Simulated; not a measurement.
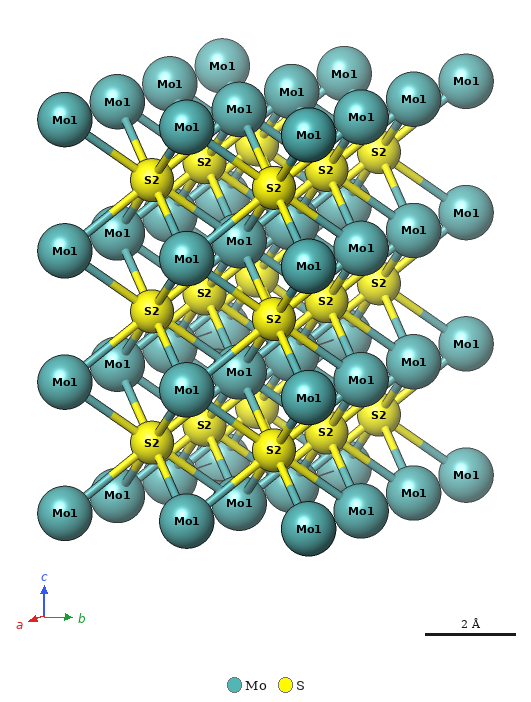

Figure 1. The structure as given in the input (ball-and-stick view of the cell of the calculation, repeated 3 × 2 × 3, seen slightly off an axis; atoms are numbered from 1 in the order of the input). An atom can appear more than once, as a periodic image.

# What a change does: single-point calculation on MoS

System: MoS (2 atoms in the cell).
Method of run A: DFT PBEsol+U, scalar-relativistic, plane waves, PAW, Ueff = 4 eV on Mo d, spin-polarised.

The structure was built on a prototype by a generator; it need not be a known phase. Text and figures count atoms from 1; the logs count them from 0 in places.

**Input, run A**
```yaml
crystal:
  lattice:
    - [2.9706444822, 0.0, 0.0]
    - [0.0, 2.9706444822, 0.0]
    - [0.0, 0.0, 2.9706444822]
  atoms:
    - { symbol: Mo, position: [0.0, 0.0, 0.0], spin: 3.5 }
    - { symbol: S, position: [0.5, 0.5, 0.5] }
basis:
  ecutwfc: 420
kpoints:
  mp_grid: { grid: [14, 14, 14] }
hamiltonian:
  xc: pbesol
  hubbard: { sites: [{ species: Mo, l: d, u_eff: 4.0 }] }
scf:
  occupations: { method: gaussian, width: 0.05 }
output:
  forces: true
  stress: true
  eigenvalues: true
  populations: true
magnetization:
  spin_polarized: true
```

Launched with:
```bash
dft run input.yaml --threads 1 --pin off --max-ram 2560MiB --backend cpu --events-out ev --progress --plain --runs-dir out
```

Hardware: 1 thread of Arm Neoverse V2, 24 GiB of memory available, shared host.

**Output, shortened to warnings, some set-up lines, iterations and results (run A)**
```
Basis set: ecut = 420 eV, 485 PW (Γ), exchange–correlation on 40×40×40 points (8 copies of the dense FFT grid, shifted against one another)
Symmetry: 48 space group operations
k-points: 120 of 2744
Initial density: superposition of atomic densities (chi_scale 0.1, normalization cell)
[...]
SCF iter   1: F=—  HF=-5777.507240 eV  |F-HF|=—  |Δ(HF+E_count)|=         —  Δρ=1.06e-1 (↑1.06e-1 ↓6.92e-2)  dr2=1.74e0  dr2_m=1.67e0  M=2.304 μB ∫|m|=2.452 μB  β_m=0.30  …
SCF iter   2: F=—  HF=-5777.641814 eV  |F-HF|=—  |Δ(HF+E_count)|=   1.35e-1  Δρ=7.56e-2 (↑7.56e-2 ↓5.32e-2)  dr2=7.13e-1  dr2_m=9.10e-1  M=2.162 μB ∫|m|=2.347 μB  β_m=0.30  …
SCF iter   3: F=—  HF=-5777.714860 eV  |F-HF|=—  |Δ(HF+E_count)|=   7.30e-2  Δρ=4.63e-2 (↑4.06e-2 ↓4.63e-2)  dr2=1.82e-2  dr2_m=4.46e-1  M=2.055 μB ∫|m|=2.312 μB  β_m=0.30  …
SCF iter   4: F=—  HF=-5777.882694 eV  |F-HF|=—  |Δ(HF+E_count)|=   1.68e-1  Δρ=3.50e-2 (↑3.50e-2 ↓3.39e-2)  dr2=9.30e-3  dr2_m=2.82e-1  M=1.949 μB ∫|m|=2.208 μB  β_m=0.30  …
SCF iter   5: F=—  HF=-5777.994398 eV  |F-HF|=—  |Δ(HF+E_count)|=   1.12e-1  Δρ=2.71e-2 (↑2.69e-2 ↓2.71e-2)  dr2=4.45e-4  dr2_m=1.75e-1  M=1.844 μB ∫|m|=2.124 μB  β_m=0.30  …
[... 24 lines ...]
SCF iter  11: F=—  HF=-5778.243487 eV  |F-HF|=—  |Δ(HF+E_count)|=   9.26e-4  Δρ=4.47e-4 (↑3.80e-4 ↓4.47e-4)  dr2=2.36e-5  dr2_m=3.63e-5  M=1.245 μB ∫|m|=1.493 μB  β_m=0.97  …
SCF iter  12: F=—  HF=-5778.243617 eV  |F-HF|=—  |Δ(HF+E_count)|=   1.30e-4  Δρ=1.13e-4 (↑9.17e-5 ↓1.13e-4)  dr2=8.78e-7  dr2_m=2.38e-6  M=1.229 μB ∫|m|=1.475 μB  β_m=0.99  …
SCF iter  13: F=-5778.243628 eV  HF=-5778.243627 eV  |F-HF|=1.23e-7  |Δ(HF+E_count)|=   1.06e-5  Δρ=2.01e-5 (↑2.01e-5 ↓1.85e-5)  dr2=2.92e-9  dr2_m=8.93e-8  M=1.223 μB …
SCF iter  14: F=-5778.243628 eV  HF=-5778.243628 eV  |F-HF|=3.67e-9  |Δ(HF+E_count)|=   4.11e-7  Δρ=2.97e-6 (↑1.82e-6 ↓2.97e-6)  dr2=1.00e-9  dr2_m=1.29e-9  M=1.222 μB …
SCF 2 converged in 14 iterations: F = -5778.243628 eV  dr2 = 1.00e-9
SCF converged after 18 iterations
Magnetization: 1.2217 μB (10.6109 up, 9.3891 down)
Absolute magnetization: 1.4673 μB (∫|ρ↑−ρ↓|, with the PAW one-centre terms)
Spin contamination: 0.0739 ħ² per cell (⟨S²⟩ above its minimum at these occupations)
Per-site moments (μB) at R_I (Å): [(1.0351627249841093, 1.0612196047188738), (-0.10488449157116357, 1.0612196047188738)]
Free energy (F): -5778.243628 eV
Harris-Foulkes:  -5778.243628 eV  (|F-HF|=3.55e-10)
Internal energy: -5778.241979 eV  (E = F + TS)
E sigma→0 (E₀):  -5778.242803 eV
Entropy (-TS):   -0.001649 eV (-0.825 meV/atom)
Fermi energy:    19.723088 eV
--- Per-component energies (eV) ---
  E_band       = -15.097192
  E_kinetic    = 557.790567
  E_local      = -891.796509  (includes V_loc(G=0)·N_el)
  E_nonlocal   = 175.243624
  E_hartree    = 308.969611
  E_xc         = -281.995212
  E_vxc        = -320.507548  (∫ρ·V_xc dr)
  E_hubbard    = 4.221023  (on-site DFT+U / exact-exchange correction)
  E_vhub       = -2.366927  (the Hubbard potential's part of the band-sum identity)
  E_paw        = -3729.039223  (= ΣΔE_a)
  E_vpaw       = -151.399428  (= ΣTr[D̂ρ^β])
  E_aug_tail   = 0.000050  (compensation charges beyond the density's cutoff)
  E_ewald      = -1921.907158
  E_core_change = 0.271249  (= ΣΔE_core)
  E_smearing   = -0.001649  (= −TS)
  E_closure    = -0.000000  (closes the sum)
  Σ components = -5778.243628   (vs F -5778.243628, Δ=0.00e0)
--- Forces (eV/Å), atoms counted from 1 ---
  atom   1  Mo    -0.00000000     0.00000000     0.00000000
  atom   2  S      0.00000000    -0.00000000    -0.00000000
  max |Σ_I F_I| component: 1.51e-30 eV/Å
--- Stress (GPa, compression-positive) ---
       12.162577       0.000000       0.000000
        0.000000      12.162577       0.000000
        0.000000       0.000000      12.162577
  P = ⅓ Tr σ = 12.1626 GPa (121.626 kbar)
Occupation matrices written to [file]
--- Löwdin populations: 2 sites ---
  site symbol       q [e]    m [muB]
     0     Mo     13.8914     1.3599
     1      S      5.9181    -0.1911
  spilling = 0.009529 (of n_electrons = 20.000000)
```

The input of run B differs as follows (lines with − go, lines with + come):
```diff
-    - { symbol: Mo, position: [0.0, 0.0, 0.0], spin: 3.5 }
+    - { symbol: Mo, position: [0.0, 0.0, 0.0] }
-  populations: true
-magnetization:
-  spin_polarized: true
```

Predict how the results change.

With the same functional and potentials, run B lies 19.8 meV per atom higher. The pressure goes from 12.16 to 1.06 GPa. On the same kind of shared host run B took about 0.018 times as long.

**Output, shortened to warnings, some set-up lines, iterations and results (run B)**
```
Basis set: ecut = 420 eV, 485 PW (Γ), exchange–correlation on 40×40×40 points (8 copies of the dense FFT grid, shifted against one another)
Symmetry: 48 space group operations
k-points: 120 of 2744
Initial density: superposition of atomic densities (chi_scale 0.1, normalization cell, long waves kept (reshape's long-wave potential 0.00 eV rms))
[...]
SCF iter   1: F=—  HF=-5778.363889 eV  |F-HF|=—  |Δ(HF+E_count)|=         —  Δρ=6.17e-2  dr2=1.15e0  ethr=3.10e-3  ⟨swp⟩=5.1  Hψ=9171  notcnv=0
SCF iter   2: F=—  HF=-5778.173882 eV  |F-HF|=—  |Δ(HF+E_count)|=   1.90e-1  Δρ=2.97e-2  dr2=1.75e-1  ethr=3.10e-3  ⟨swp⟩=2.5  Hψ=3484  notcnv=0  defer=21
SCF iter   3: F=—  HF=-5778.205702 eV  |F-HF|=—  |Δ(HF+E_count)|=   3.18e-2  Δρ=1.29e-2  dr2=5.76e-2  ethr=8.76e-4  ⟨swp⟩=2.0  Hψ=2815  notcnv=0  defer=26
SCF iter   4: F=—  HF=-5778.202761 eV  |F-HF|=—  |Δ(HF+E_count)|=   2.94e-3  Δρ=3.05e-3  dr2=1.43e-3  ethr=2.88e-4  ⟨swp⟩=2.1  Hψ=2963  notcnv=0  defer=26
SCF iter   5: F=—  HF=-5778.203991 eV  |F-HF|=—  |Δ(HF+E_count)|=   1.23e-3  Δρ=8.01e-4  dr2=1.43e-4  ethr=7.13e-6  ⟨swp⟩=2.2  Hψ=2763  notcnv=0  defer=26
SCF iter   6: F=—  HF=-5778.204046 eV  |F-HF|=—  |Δ(HF+E_count)|=   5.53e-5  Δρ=1.85e-4  dr2=9.06e-6  ethr=7.16e-7  ⟨swp⟩=2.4  Hψ=2280  notcnv=0  defer=26
SCF iter   7: F=—  HF=-5778.204046 eV  |F-HF|=—  |Δ(HF+E_count)|=   6.83e-7  Δρ=1.12e-5  dr2=4.46e-8  ethr=5.00e-10  ⟨swp⟩=4.4  Hψ=7743  notcnv=0
SCF iter   8: F=-5778.204046 eV  HF=-5778.204046 eV  |F-HF|=1.51e-10  |Δ(HF+E_count)|=   1.66e-9  Δρ=7.21e-7  dr2=1.93e-10  ethr=2.23e-10  ⟨swp⟩=2.1  Hψ=5571  notcnv=0
SCF 1 converged in 8 iterations: F = -5778.204046 eV  dr2 = 1.93e-10
SCF converged after 8 iterations
Free energy (F): -5778.204046 eV
Harris-Foulkes:  -5778.204046 eV  (|F-HF|=1.51e-10)
Internal energy: -5778.201946 eV  (E = F + TS)
E sigma→0 (E₀):  -5778.202996 eV
Entropy (-TS):   -0.002100 eV (-1.050 meV/atom)
Fermi energy:    19.523024 eV
--- Per-component energies (eV) ---
  E_band       = -15.885296
  E_kinetic    = 556.083324
  E_local      = -888.794880  (includes V_loc(G=0)·N_el)
  E_nonlocal   = 174.024487
  E_hartree    = 307.495090
  E_xc         = -281.533666
  E_vxc        = -319.942105  (∫ρ·V_xc dr)
  E_hubbard    = 4.740415  (on-site DFT+U / exact-exchange correction)
  E_vhub       = -1.396814  (the Hubbard potential's part of the band-sum identity)
  E_paw        = -3728.580856  (= ΣΔE_a)
  E_vpaw       = -150.849924  (= ΣTr[D̂ρ^β])
  E_aug_tail   = 0.000049  (compensation charges beyond the density's cutoff)
  E_ewald      = -1921.907158
  E_core_change = 0.271249  (= ΣΔE_core)
  E_smearing   = -0.002100  (= −TS)
  E_closure    = 0.000000  (closes the sum)
  Σ components = -5778.204046   (vs F -5778.204046, Δ=0.00e0)
--- Forces (eV/Å), atoms counted from 1 ---
  atom   1  Mo    -0.00000000     0.00000000    -0.00000000
  atom   2  S      0.00000000     0.00000000     0.00000000
  max |Σ_I F_I| component: 1.18e-30 eV/Å
--- Stress (GPa, compression-positive) ---
        1.055505       0.000000      -0.000000
       -0.000000       1.055505       0.000000
        0.000000       0.000000       1.055505
  P = ⅓ Tr σ = 1.0555 GPa (10.555 kbar)
Occupation matrices written to [file]
```

**The two runs side by side**

| quantity | run A | run B |
| --- | --- | --- |
| outcome | converged | converged |
| free energy per atom (eV) | −2889.1218 | −2889.1020 |
| energy per atom, smearing taken to zero (eV) | −2889.1214 | −2889.1015 |
| gap on the mesh (eV) | 0.00 | 0.00 |
| net moment of the cell (μB) | 1.22 | – |
| absolute moment of the cell (μB) | 1.47 | – |
| pressure (GPa) | 12.16 | 1.06 |
| largest force (eV/Å) | 0.000 | 0.000 |
| irreducible k-points | 120 | 120 |
| plane waves at Γ | 485 | 485 |
| SCF iterations | – | 8 |
| wall time (shared host) | 3.8 min | 4.2 s |

For run A: The electronic state found may not be the lowest one. The cell is under a pressure of 12.2 GPa at this level, so it is not at its volume of zero pressure.
